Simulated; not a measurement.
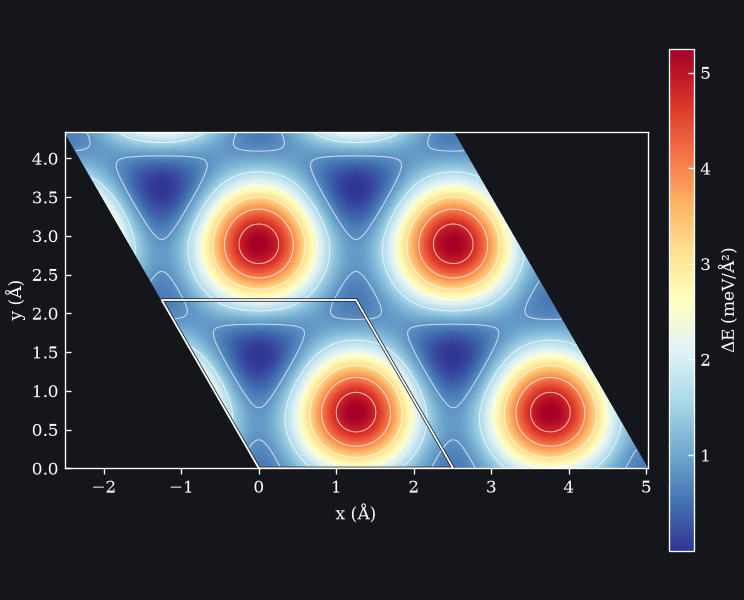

A bilayer of two BN sheets of the honeycomb type, the upper one turned by 180 degrees about the normal (4 atoms in the cell). 
- The upper layer of a bilayer is slid over the lower one; relaxed at each slide: nothing; the origin of the map has B3 above B1; the distance between the facing planes is held at 3.33 Å.
- Places are given modulo a cell vector. The map is drawn in real space over the plane of the slide.
- The scan uses a 6 × 6 grid; 10 points were computed and 26 follow by symmetry.
- All energies are given in meV/Å² relative to the lowest grid point.
- At a held distance the lowest stacking need not be the one that binds best once the distance relaxes.
- Level of theory: DFT PBE+D3(BJ), scalar-relativistic, plane waves, PAW. Settings: cutoff 420 eV, k-mesh 12×12×1, gaussian smearing 0.05 eV, no spin polarisation.

The picture shows a smooth colour map with a few white contour lines, the outline of one cell of the 2 × 2 shown. Between grid points the surface is interpolated.

The lowest grid point is at (2/6, 4/6) of the cell vectors. A higher local minimum lies near (0/6, 0/6) of the cell vectors (0.58 meV/Å² above the lowest at that grid point). The highest grid point, (4/6, 2/6) of the cell vectors, lies 5.24 meV/Å² above the lowest. On the interpolated surface the easiest way out of the lowest well to the well at (0/6, 0/6) of the cell vectors passes a barrier of about 0.89 meV/Å². Facing atoms of the upper layer at the lowest point: B above N, N above B; at the highest: B above a hollow, N above N.

The scan is repeated with relaxation at each point (the heights of all atoms); all else is set up alike. 

Q: How does the landscape change?

A: The lowest place stays at (2/6, 4/6) of the cell vectors. The span from the lowest to the highest grid point shrinks from 5.24 to 3.32 meV/Å². The easiest pass out of the lowest well goes from about 0.89 to about 0.79 meV/Å² on the interpolated surfaces. Higher wells of the new map: (0/6, 0/6) of the cell vectors, 0.55 meV/Å² up (that grid point lay 0.58 meV/Å² up before). In the new map: facing atoms of the upper layer at the lowest point: B above N, N above B; at the highest: B above a hollow, N above N. The relaxed distance between the facing planes is 3.35 Å at the lowest and 3.59 Å at the highest point.

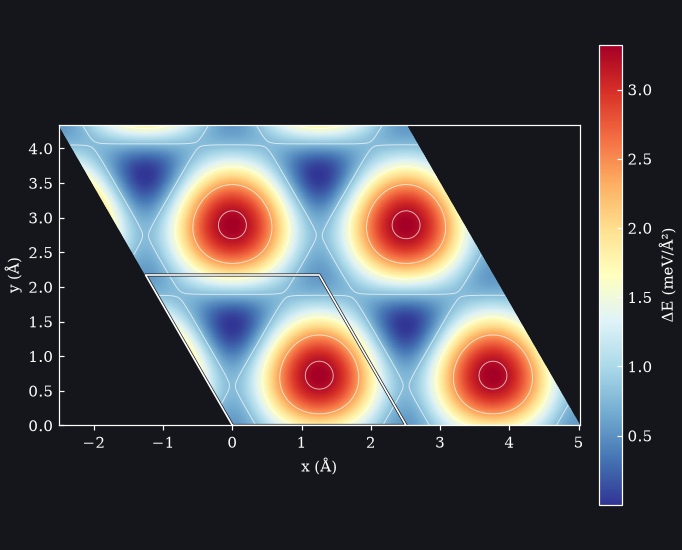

The map after the change, on a colour scale of its own. Drawn: a smooth colour map with a few white contour lines, the outline of one cell of the 2 × 2 shown. Between grid points the surface is interpolated.

PAW datasets: the set soft_1.

Time and hardware: of two timed runs behind this (inputs of 4 atoms), the shorter took 68 s of wall time and the longer 5.1 min, on one thread of Arm Neoverse V1 or Arm Neoverse V2. Launch command: `dft run input.yaml --threads 1 --pin off --max-ram 3072MiB --backend cpu --events-out ev --progress --plain --runs-dir out`. The hosts were shared, and the program was a development build.
